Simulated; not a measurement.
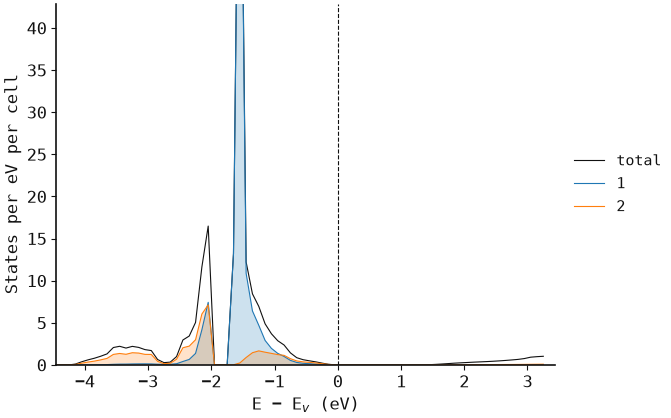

Density of states. Energies are counted from the top of the valence band. The partial curves are projected on Löwdin-orthogonalised atomic shells.

Calculation on YbSe, space group Fm-3m, 2 atoms in the cell, rocksalt type; a = 4.15 Å, b = 4.15 Å, c = 4.15 Å, α = 60.00°, β = 60.00°, γ = 60.00°.

Level of theory: DFT PBE+U by linear response, scalar-relativistic, plane waves, PAW, no spin polarisation, 8×8×8 k mesh, 420 eV cutoff, Gaussian smearing of 0.05 eV.

Assign each number in the legend. The candidates: Se 4p, Yb 4f.

1 is Yb 4f; 2 is Se 4p.

Is there a gap at the Fermi level, and how wide?

There is a gap; over the k points computed it is 1.30 eV.

Spin-orbit coupling is left out, which matters for Yb.

Time and hardware: the run behind this (2 atoms in its input) took 16 s of wall time on 4 threads of Arm Neoverse V2, with a peak memory of 0.51 GiB. The host was shared, and the program was a development build.
